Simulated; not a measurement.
System: zincblende AlAs, space group F-43m, 2 atoms in the primitive cell; at the first point, cubic a = 5.678 Å, relaxed at zero pressure beforehand. The cell is squeezed uniformly and kept in this structure, whether or not it stays the stable one. Level of theory: r2SCAN, all-electron LAPW, no spin polarisation, no spin-orbit coupling, 11×11×11 k mesh, Fermi-Dirac smearing of 0.08 eV.

> How will the gap change from 0 GPa to 83 GPa?

The gap falls from 1.86 eV at 0 GPa to 0.84 eV at 83 GPa.

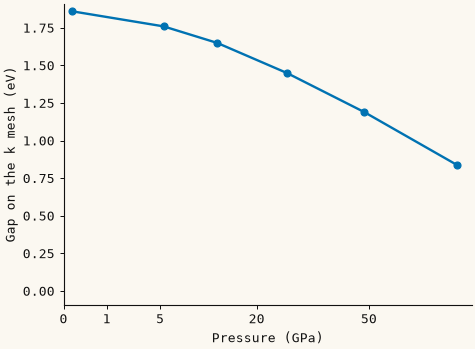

Smallest gap on the k mesh (the pressure axis goes as the square root).

| pressure | gap (eV) | V/V0 |
| --- | --- | --- |
| 0 GPa | 1.86 | 1.00 |
| 5 GPa | 1.76 | 0.94 |
| 13 GPa | 1.65 | 0.88 |
| 27 GPa | 1.45 | 0.80 |
| 48 GPa | 1.19 | 0.72 |
| 83 GPa | 0.84 | 0.64 |

Spin-orbit coupling is left out, which matters for As. LDA, GGA and most meta-GGA functionals understate gaps. A mesh with an odd division misses points of the zone boundary, where band edges can lie.

Timing: 6 timed runs behind this (inputs of 2 atoms) took 27 to 33 s of wall time each (median 30 s), on one thread of Arm Neoverse V1. Launch command: `dft run input.yaml --threads 1 --pin off --max-ram 2048MiB --backend cpu --events-out ev --progress --plain --runs-dir out`. The hosts were shared with other jobs. The program was a development build.
